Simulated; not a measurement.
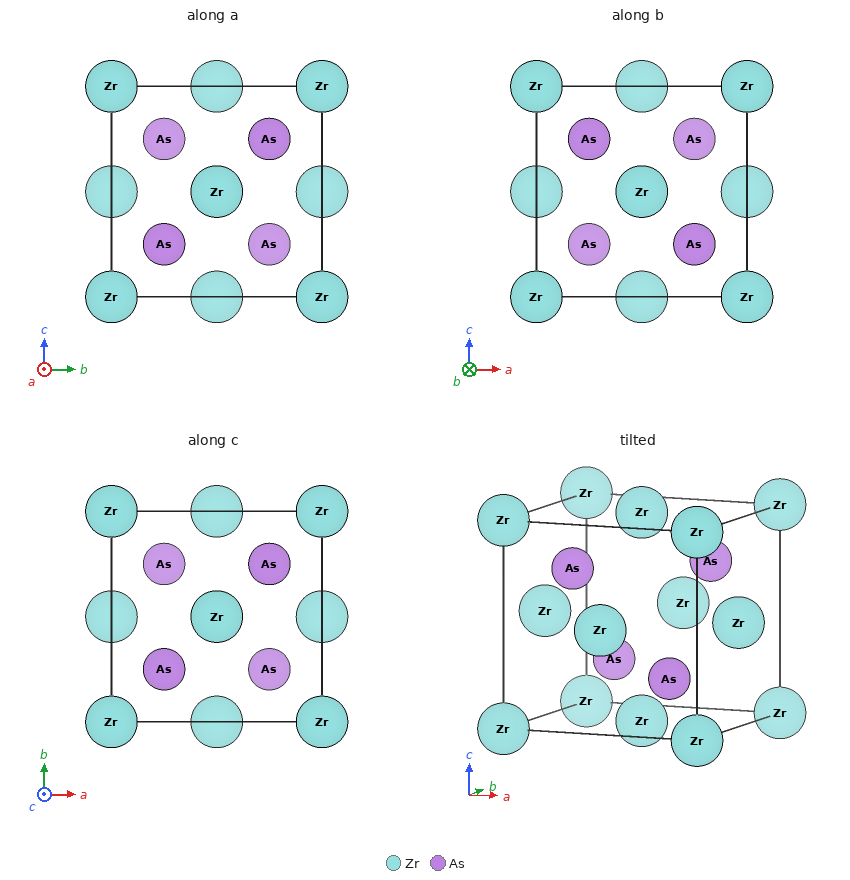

Drawn in the spheres-only manner and seen along the a axis, along the b axis, along the c axis and slightly off an axis. The outline marks the conventional unit cell.

Lattice parameters: a = 5.956 Å, b = 5.956 Å, c = 5.956 Å, α = 90.00°, β = 90.00°, γ = 90.00°. Put a along x and b in the xy plane.

> Reconstruct the structure as a POSCAR file.

```
Zr As
1.0
     5.956    0.000    0.000
     0.000    5.956    0.000
     0.000    0.000    5.956
Zr As
4 4
Direct
  0.0000 0.0000 0.0000
  0.0000 0.5000 0.5000
  0.5000 0.0000 0.5000
  0.5000 0.5000 0.0000
  0.2500 0.2500 0.7500
  0.2500 0.7500 0.2500
  0.7500 0.2500 0.2500
  0.7500 0.7500 0.7500
```

Its origin is a structure type filled with these elements by a generator (whether the compound takes this form wasn't checked). The cell was then strained or its atoms displaced on purpose. The program was used for an electronic-structure calculation on it.

Cost: the r2SCAN single point behind this (2 atoms in its input) needed 5.8 s of wall time on 2 threads of Arm Neoverse V2, with a peak memory of 0.51 GiB. The host was shared with other jobs. The program was a development build.
